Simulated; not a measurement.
# How much does Re in Ru(0001), 2x2 scatter?

How strong a scatterer is Re in Ru(0001), 2x2, and does relaxation matter?

Calculated with an electronic-structure code; plane-wave DFT, PBE, PAW files; ballistic transport by layer matching (Landauer), zero bias; PAW set soft_1, in the first sound run; inputs show where later runs differ.

## Step 1: The structure

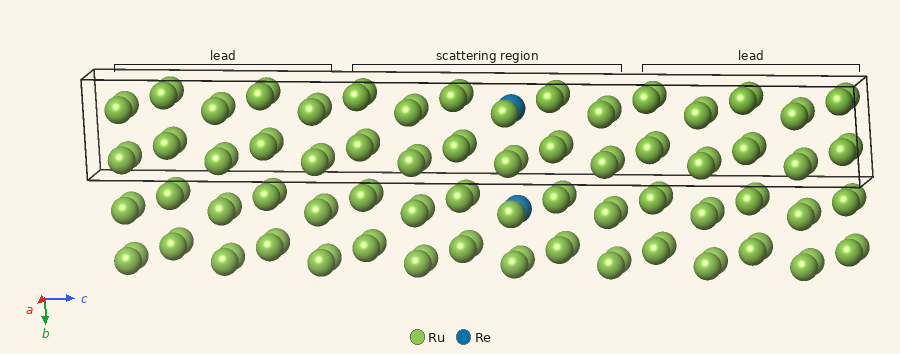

The cell as given, from the side, with the c axis across the page (ruthenium green, rhenium blue). 1×2×1 cells are drawn.

The cell holds 64 atoms: 63 Ru and 1 Re. Its edges and angles: a = 5.412 Å, b = 5.412 Å, c = 34.255 Å, α = 90.0°, β = 90.0°, γ = 120.0°. It derives from Ru. Regions: lead, 40 atoms (40 Ru); scattering region, 24 atoms (23 Ru and 1 Re). The structure is stacked along c, and the current runs across the ab planes.

## Step 2: Transmission at ideal sites

The defect sits in one plane of the supercell, all atoms on ideal sites; the layers about the cell's end are the lead. The mesh across the current, 12×12, is finer than the density's, because channels open and close sharply across the zone. Energies from -0.1 to 0.1 eV in steps of 0.05 eV are too few for the program's thermal sum, so it prints no conductance; for a metal the transmission near the Fermi level serves, at a fraction of the cost.

Contents of input.yaml:

```yaml
crystal:
  lattice:
    - [5.4116, 0.0, 0.0]
    - [-2.7058, 4.6865830751, 0.0]
    - [0.0, 0.0, 34.2552]
  atoms:
    - { symbol: Ru, position: [0.1666666667, 0.3333333333, 0.03125] }
    - { symbol: Ru, position: [0.1666666667, 0.8333333333, 0.03125] }
    - { symbol: Ru, position: [0.6666666667, 0.3333333333, 0.03125] }
    - { symbol: Ru, position: [0.6666666667, 0.8333333333, 0.03125] }
    - { symbol: Ru, position: [0.3333333333, 0.1666666667, 0.09375] }
    - { symbol: Ru, position: [0.3333333333, 0.6666666667, 0.09375] }
    - { symbol: Ru, position: [0.8333333333, 0.1666666667, 0.09375] }
    - { symbol: Ru, position: [0.8333333333, 0.6666666667, 0.09375] }
    - { symbol: Ru, position: [0.1666666667, 0.3333333333, 0.15625] }
    - { symbol: Ru, position: [0.1666666667, 0.8333333333, 0.15625] }
    - { symbol: Ru, position: [0.6666666667, 0.3333333333, 0.15625] }
    - { symbol: Ru, position: [0.6666666667, 0.8333333333, 0.15625] }
    - { symbol: Ru, position: [0.3333333333, 0.1666666667, 0.21875] }
    - { symbol: Ru, position: [0.3333333333, 0.6666666667, 0.21875] }
    - { symbol: Ru, position: [0.8333333333, 0.1666666667, 0.21875] }
    - { symbol: Ru, position: [0.8333333333, 0.6666666667, 0.21875] }
    - { symbol: Ru, position: [0.1666666667, 0.3333333333, 0.28125] }
    - { symbol: Ru, position: [0.1666666667, 0.8333333333, 0.28125] }
    - { symbol: Ru, position: [0.6666666667, 0.3333333333, 0.28125] }
    - { symbol: Ru, position: [0.6666666667, 0.8333333333, 0.28125] }
    - { symbol: Ru, position: [0.3333333333, 0.1666666667, 0.34375] }
    - { symbol: Ru, position: [0.3333333333, 0.6666666667, 0.34375] }
    - { symbol: Ru, position: [0.8333333333, 0.1666666667, 0.34375] }
    - { symbol: Ru, position: [0.8333333333, 0.6666666667, 0.34375] }
    - { symbol: Ru, position: [0.1666666667, 0.3333333333, 0.40625] }
    - { symbol: Ru, position: [0.1666666667, 0.8333333333, 0.40625] }
    - { symbol: Ru, position: [0.6666666667, 0.3333333333, 0.40625] }
    - { symbol: Ru, position: [0.6666666667, 0.8333333333, 0.40625] }
    - { symbol: Ru, position: [0.3333333333, 0.1666666667, 0.46875] }
    - { symbol: Ru, position: [0.3333333333, 0.6666666667, 0.46875] }
    - { symbol: Ru, position: [0.8333333333, 0.1666666667, 0.46875] }
    - { symbol: Ru, position: [0.8333333333, 0.6666666667, 0.46875] }
    - { symbol: Re, position: [0.1666666667, 0.3333333333, 0.53125] }
    - { symbol: Ru, position: [0.1666666667, 0.8333333333, 0.53125] }
    - { symbol: Ru, position: [0.6666666667, 0.3333333333, 0.53125] }
    - { symbol: Ru, position: [0.6666666667, 0.8333333333, 0.53125] }
    - { symbol: Ru, position: [0.3333333333, 0.1666666667, 0.59375] }
    - { symbol: Ru, position: [0.3333333333, 0.6666666667, 0.59375] }
    - { symbol: Ru, position: [0.8333333333, 0.1666666667, 0.59375] }
    - { symbol: Ru, position: [0.8333333333, 0.6666666667, 0.59375] }
    - { symbol: Ru, position: [0.1666666667, 0.3333333333, 0.65625] }
    - { symbol: Ru, position: [0.1666666667, 0.8333333333, 0.65625] }
    - { symbol: Ru, position: [0.6666666667, 0.3333333333, 0.65625] }
    - { symbol: Ru, position: [0.6666666667, 0.8333333333, 0.65625] }
    - { symbol: Ru, position: [0.3333333333, 0.1666666667, 0.71875] }
    - { symbol: Ru, position: [0.3333333333, 0.6666666667, 0.71875] }
    - { symbol: Ru, position: [0.8333333333, 0.1666666667, 0.71875] }
    - { symbol: Ru, position: [0.8333333333, 0.6666666667, 0.71875] }
    - { symbol: Ru, position: [0.1666666667, 0.3333333333, 0.78125] }
    - { symbol: Ru, position: [0.1666666667, 0.8333333333, 0.78125] }
    - { symbol: Ru, position: [0.6666666667, 0.3333333333, 0.78125] }
    - { symbol: Ru, position: [0.6666666667, 0.8333333333, 0.78125] }
    - { symbol: Ru, position: [0.3333333333, 0.1666666667, 0.84375] }
    - { symbol: Ru, position: [0.3333333333, 0.6666666667, 0.84375] }
    - { symbol: Ru, position: [0.8333333333, 0.1666666667, 0.84375] }
    - { symbol: Ru, position: [0.8333333333, 0.6666666667, 0.84375] }
    - { symbol: Ru, position: [0.1666666667, 0.3333333333, 0.90625] }
    - { symbol: Ru, position: [0.1666666667, 0.8333333333, 0.90625] }
    - { symbol: Ru, position: [0.6666666667, 0.3333333333, 0.90625] }
    - { symbol: Ru, position: [0.6666666667, 0.8333333333, 0.90625] }
    - { symbol: Ru, position: [0.3333333333, 0.1666666667, 0.96875] }
    - { symbol: Ru, position: [0.3333333333, 0.6666666667, 0.96875] }
    - { symbol: Ru, position: [0.8333333333, 0.1666666667, 0.96875] }
    - { symbol: Ru, position: [0.8333333333, 0.6666666667, 0.96875] }
kpoints:
  mp_grid: { grid: [5, 5, 1] }
hamiltonian:
  xc: pbe
  pseudopotentials: { kind: paw, paw: { folder: soft_1 } }
scf:
  occupations: { method: fermi_dirac, width: 0.1 }
output:
  transmission: { leads: [[0, 8]], kmesh: [12, 12], e_range: [-0.1, 0.1], de: 0.05 }
  write_potential: true
  write_density: true
  volumetric_format: npy
  elf: true
```

Launch:

```
> dft run input.yaml --threads 4 --pin off --max-ram 15360MiB --backend cpu --events-out ev --progress --plain --runs-dir out
```

Numbers of over 12 decimals in the logs are rounded to 6 here.

Output:

```text
Engine: dft, x86_64-unknown-linux-gnu
Pseudopotentials: kind: paw
Pseudopotential: Ru, paw, valence charge 16, recommended cutoff 420 eV (normal), soft_1/Ru.paw
Pseudopotential: Re, paw, valence charge 15, recommended cutoff 420 eV (normal), soft_1/Re.paw
Functional definition: PBE
  parameter kappa = 0.804
  parameter beta = 0.066725
  exchange = pbe_x(kappa = kappa, mu = beta*pi^2/3)
  correlation = pbe_c(beta = beta)
Crystal: 64 atoms, lattice volume = 868.777 Å³
Basis set: ecut = 420 eV, 16909 PW (Γ)
Bands: 614, of which v1, the nominal top of the filled ones, is band 512 counted from 1 (511 counted from 0)
Symmetry: 12 space group operations
Space group: P-6m2 (ITA 187), of the structure as read, at distance tolerance 9.5e-5 Å
k-points: 5 of 25 (time reversal used)
Non-local potential: Ru, projectors of the file, l = 0: 3, l = 1: 2, l = 2: 2, l = 3: 1
Non-local potential: Re, projectors of the file, l = 0: 3, l = 1: 2, l = 2: 2, l = 3: 1
PAW form: soft (Blöchl's): semilocal exchange-correlation on the pseudo side does not see the compensation charge
PAW one-centre angular grid: Ru, 590 points (default); XC on 64 Gauss nodes
PAW one-centre angular grid: Re, 590 points (default); XC on 64 Gauss nodes
Initial density: superposition of atomic densities (chi_scale 0.1, normalization cell, long waves 91 % of neutral atoms (reshape's long-wave potential 1.91 eV rms, cloud 2.97 Å wide))
Initial wavefunctions: pseudopotential atomic-orbital guess
Functional: x = pbe(κ = 0.804, μ = 0.219515), c = pbe(β = 0.066725)
SCF iter   1: F=—  HF=-381275.412718 eV  |F-HF|=—  |Δ(HF+E_count)|=         —  Δρ=1.30e-1  dr2=5.78e2  ethr=3.10e-3  ⟨swp⟩=5.0  Hψ=9976  notcnv=0
preconditioner: auto → Kerker (q_TF=auto, 2.804 Å⁻¹)  [metal: Δε(μ)=0.007 eV  Ē_g=5.283 eV  σ=0.100 eV  W_gap=0.02  n_scr=348 (ndim 8)  ℏωp=28.5 eV  f_vac=0.000  D(μ)=52.53/eV (n_scr^D=510)]
SCF iter   2: F=—  HF=-381239.863031 eV  |F-HF|=—  |Δ(HF+E_count)|=    3.55e1  Δρ=6.27e-2  dr2=2.08e2  ethr=3.10e-3  ⟨swp⟩=2.0  Hψ=5671  notcnv=0  defer=35
SCF iter   3: F=—  HF=-381230.147761 eV  |F-HF|=—  |Δ(HF+E_count)|=    9.72e0  Δρ=1.02e-2  dr2=2.64e0  ethr=3.10e-3  ⟨swp⟩=2.0  Hψ=5160  notcnv=0  defer=39
SCF iter   4: F=—  HF=-381230.100173 eV  |F-HF|=—  |Δ(HF+E_count)|=   4.76e-2  Δρ=1.99e-3  dr2=1.75e0  ethr=2.58e-4  ⟨swp⟩=2.0  Hψ=4053  notcnv=0  defer=39
SCF iter   5: F=—  HF=-381230.089459 eV  |F-HF|=—  |Δ(HF+E_count)|=   1.07e-2  Δρ=7.25e-4  dr2=2.35e-1  ethr=1.71e-4  ⟨swp⟩=1.0  Hψ=3031  notcnv=0  defer=39
SCF iter   6: F=—  HF=-381230.088666 eV  |F-HF|=—  |Δ(HF+E_count)|=   7.93e-4  Δρ=2.21e-4  dr2=1.81e-2  ethr=2.30e-5  ⟨swp⟩=1.0  Hψ=3031  notcnv=0  defer=39
SCF iter   7: F=—  HF=-381230.088572 eV  |F-HF|=—  |Δ(HF+E_count)|=   9.39e-5  Δρ=4.92e-5  dr2=5.50e-5  ethr=1.77e-6  ⟨swp⟩=1.0  Hψ=3031  notcnv=0  defer=39
SCF iter   8: F=—  HF=-381230.090900 eV  |F-HF|=—  |Δ(HF+E_count)|=   2.33e-3  Δρ=1.31e-5  dr2=2.75e-5  ethr=5.37e-9  ⟨swp⟩=2.0  Hψ=4040  notcnv=0  defer=39
SCF iter   9: F=—  HF=-381230.090900 eV  |F-HF|=—  |Δ(HF+E_count)|=   1.42e-7  Δρ=3.82e-6  dr2=1.37e-6  ethr=2.69e-9  ⟨swp⟩=1.0  Hψ=3031  notcnv=0  defer=39
SCF iter  10: F=-381230.090900 eV  HF=-381230.090900 eV  |F-HF|=4.75e-8  |Δ(HF+E_count)|=   2.33e-8  Δρ=6.72e-7  dr2=4.94e-8  ethr=9.78e-12  ⟨swp⟩=7.2  Hψ=7194  notcnv=0
SCF 1 converged in 10 iterations: F = -381230.090900 eV  dr2 = 4.94e-8
  greatest PAW one-centre occupation: 1.000 electrons in one spin orbital (limit 2), on the Re atom at site 32 (counted from 0), in its partial waves of l = 0
transmission: 120 of 1197 steps passed
transmission: 240 of 1197 steps passed
[...]
transmission: 1197 of 1197 steps passed
SCF converged after 10 iterations
Free energy (F): -381230.090900 eV
Harris-Foulkes:  -381230.090900 eV  (|F-HF|=4.75e-8)
Internal energy: -381228.045499 eV  (E = F + TS)
E sigma→0 (E₀):  -381229.068200 eV
Entropy (-TS):   -2.045401 eV (-31.959 meV/atom)
Fermi energy:    23.417253 eV
--- Per-component energies (eV) ---
  E_band       = -3569.081432
  E_kinetic    = 29534.866296
  E_local      = -80724.008598  (includes V_loc(G=0)·N_el)
  E_nonlocal   = 26066.251821
  E_hartree    = 26787.443738
  E_xc         = -11078.327126
  E_vxc        = -13850.040307  (∫ρ·V_xc dr)
  E_paw        = -229299.223540  (= ΣΔE_a)
  E_vpaw       = -18171.083194  (= ΣTr[D̂ρ^β])
  E_aug_tail   = 0.039389  (compensation charges beyond the density's cutoff)
  E_ewald      = -142515.087480
  E_smearing   = -2.045401  (= −TS)
  E_closure    = 0.000000  (closes the sum)
  Σ components = -381230.090900   (vs F -381230.090900, Δ=0.00e0)
--- Band table (eV; the first three rows and the last of 5) ---
  k-point 0: bands = [... 508 lower, 24.1686, 24.1714, 24.1714, 24.1862, 24.2225, 24.2225, 24.3377, 24.3377, ... 98 higher]
  k-point 1: bands = [... 508 lower, 23.5590, 23.8897, 23.9019, 23.9435, 23.9471, 23.9581, 23.9608, 23.9956, ... 98 higher]
  k-point 2: bands = [... 508 lower, 23.1046, 23.1602, 23.2057, 23.2287, 23.2833, 23.2905, 23.4499, 23.4651, ... 98 higher]
  k-point 4: bands = [... 508 lower, 23.0345, 23.0705, 23.0765, 23.0801, 23.1253, 23.3980, 23.3989, 23.4072, ... 98 higher]
--- Transmission ---
  basis      : 223 plane waves across, 63 finite elements along
  points     : 19, standing for a mesh of 12 x 12
  energies   : 5 from -0.100000 to 0.100000 eV about the Fermi level, 0.050000 eV apart; the leads are filled to 0.000000 eV, and channels, transmission and decay are at 0.000000 eV
  crystal 0  : Ru8, at the sites [0, 8], period 4.2819 Å, over 32.11 Å; its Hamiltonian steps by up to 0.9 meV
    offset         : up to 0.0000 Å between an atom of the period and one for which it stands
    channels       : 5.930556e0 a spin
    conductance    : none, the energies end too early or step too widely for 300 K: set another output.transmission.e_range or a lower de, or, where they end at an eighth of basis.ecutwfc, a higher one
  junction   : crystal 0 to crystal 0, 1.44 to 31.42 Å
    transmission   : 5.224954e0 a spin
    conductance    : none, the energies end too early or step too widely for 300 K: set another output.transmission.e_range or a lower de, or, where they end at an eighth of basis.ecutwfc, a higher one
```

It took 6.6 min on 4 threads of Intel Xeon Platinum 8259CL at 2.50GHz (Skylake/Cascade Lake), shared host; peak memory 8.2 GiB; 22 min of CPU time.

This run has no spin polarisation although its electron count is odd.

This step gave:

- free energy: -381230.0909 eV
- energy at zero smearing: -381229.0682 eV
- Fermi energy: 23.42 eV
- cell area: 25.36 Å²
- transmission per spin nearest the Fermi level: 5.225
- open channels per spin nearest the Fermi level: 5.931
- step of the lead's potential: 0.9 meV

Per spin. Table of transmission, zone mean by energy, zero at the Fermi level:

```
energy (eV)  transmission, zone mean
    -0.1000                     5.20
    -0.0500                     5.27
     0.0000                     5.22
     0.0500                     5.19
     0.1000                     4.64
```

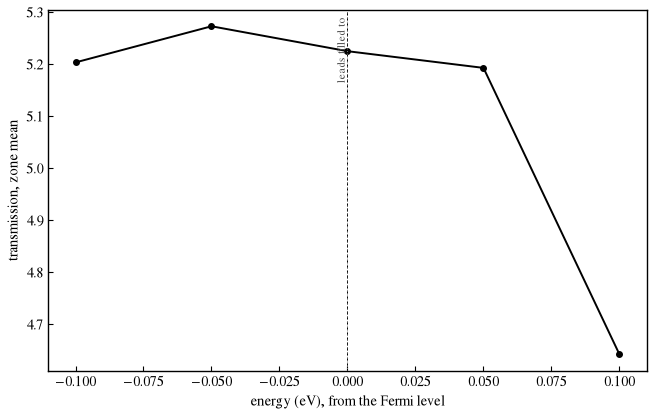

Transmission, zone mean against energy.

Per spin. Table of open channels, zone mean, lead by energy, zero at the Fermi level:

| energy (eV) | open channels, zone mean, lead |
| --- | --- |
| -0.1000 | 5.64 |
| -0.0500 | 6.01 |
| 0.0000 | 5.93 |
| 0.0500 | 5.81 |
| 0.1000 | 5.22 |

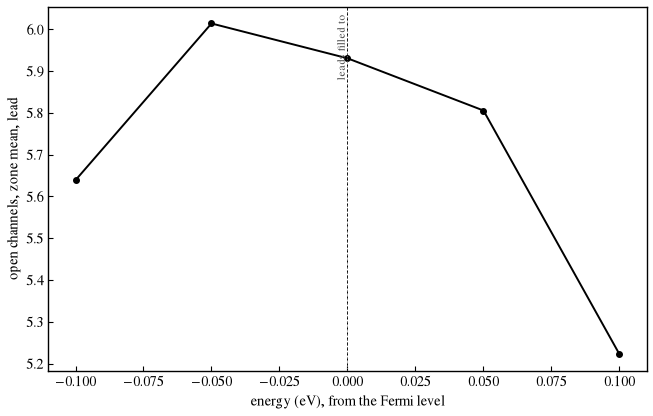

Open channels, zone mean, lead against energy.

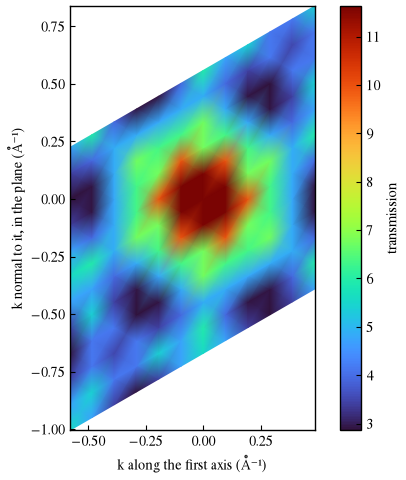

Transmission over k1 and k2. At 0.0000 eV from the Fermi level.

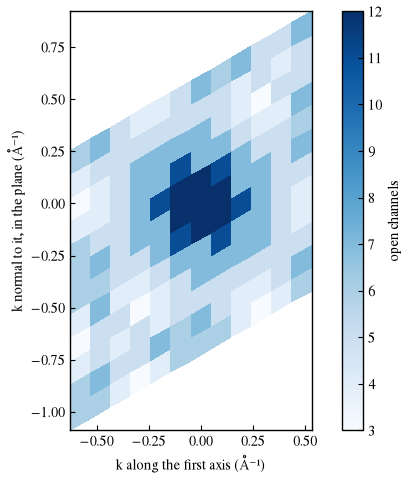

Open channels over k1 and k2. At 0.0000 eV from the Fermi level.

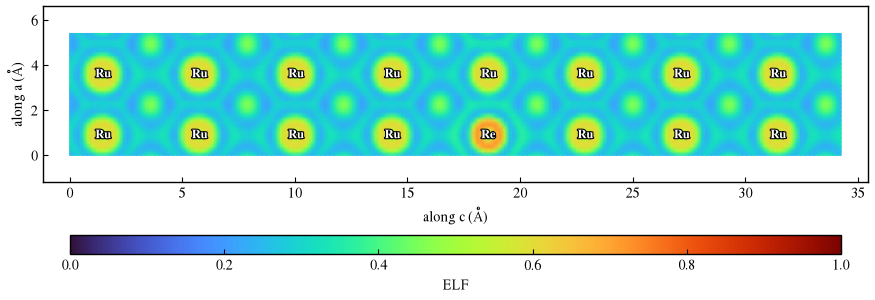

ELF in the ca plane at fractional y = 0.333, with atoms of Ru and Re within 0.2 Å of it. It is the smooth field of the valence electrons, not physical close to the nuclei.

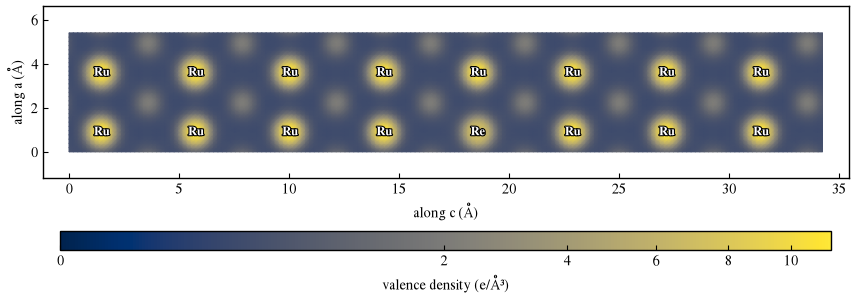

Valence density in the ca plane at fractional y = 0.333, with atoms of Ru and Re within 0.2 Å of it. It is the smooth field of the valence electrons, not physical close to the nuclei. The colour scale is stretched toward low values.

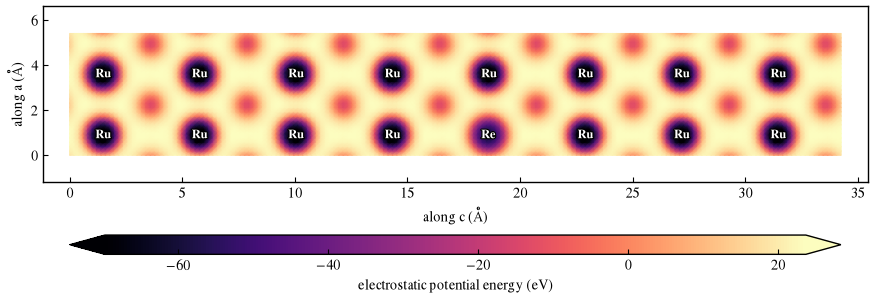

Electrostatic potential energy in the ca plane at fractional y = 0.333, with atoms of Ru and Re within 0.2 Å of it. With pseudopotentials it is smooth inside the atoms' cores, unlike the true potential.

Over the solved energies the transmission per spin lies between 4.64 and 5.27, out of 5.72 channels of the lead on average (up to 6.01).

## Step 3: Resistance at ideal sites

This step: plane-wave DFT, PBE, PAW files; ballistic transport by layer matching (Landauer), zero bias; area resistance of the defect plane and resistivity an atomic per cent; PAW set soft_1.

Numbers from this step:

```yaml
area_resistance: 0.07261 fΩ m²
t_over_the_leads_mean_channel_count: 0.8840
resistivity_per_at_scaled_from_this_dense_plane_with_the_factor_3_over_4_for_isotropic_scattering: 1.017 µΩ cm
```

Averaged over the energies near the Fermi level, 88.4 % of the channels pass, which makes 0.0726 fΩ m².

By hand, with T and the leads' channels N averaged over the energies near the Fermi level: RA = A (h/2e²)(1/T − 1/N) = 25.36×10⁻²⁰ m² × 12 906 Ω × (1/5.230 − 1/5.917) = 0.0726 fΩ m². Per atomic per cent: RA × A / V_atom × 0.01 × 3/4 = 1.02 µΩ cm, with the host's V_atom = 13.57 Å³.

(Continued in part 2 of 3.)

[Logs are printed without paths, hosts, clocks, repeated set-up lines and the standing remarks that a program may print on its own settings, such as how far it seeks lower states.]

[Hosts, paths, dates, database ids (printed as entryN), source tags and the programs' standing remarks are cut or masked in the printed files.]
